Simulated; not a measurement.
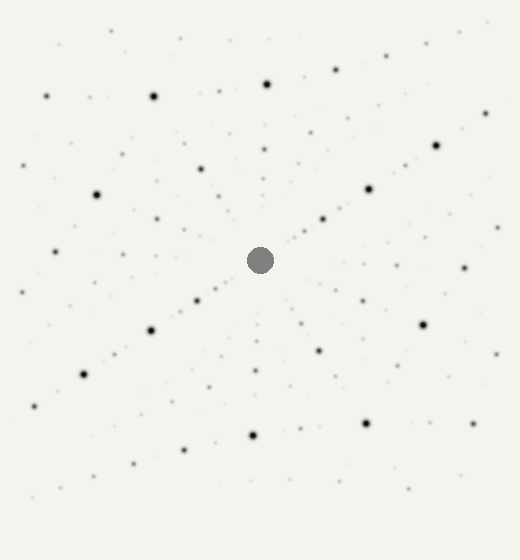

Simulated back-reflection Laue pattern (white X-rays, 0.45 to 2.2 Å, flat plate covering ±45° about the beam, kinematic intensities, seen from the source).

### Which symmetry elements lie along the beam?

2mm: a twofold axis with two mirror lines.

The crystal is Ge, space group Fm-3m (No. 225), a = 4.28 Å. Structure: the end point of a relaxation with DFT, PBE, plane waves (420 eV) with PAW, scalar-relativistic; the starting structure was generated, so it need not be a known form of this composition.

### Which direction points towards the source?

[110] or one equivalent to it by a rotation of the Laue group. In Laue class m-3m no other family of directions with a member of indices 0 and ±1 has this symmetry.

The PBE relaxation behind this needed 7.5 s of wall time on one thread of Intel Xeon Platinum 8259CL (Skylake/Cascade Lake). The host was shared, and the program was a development build.
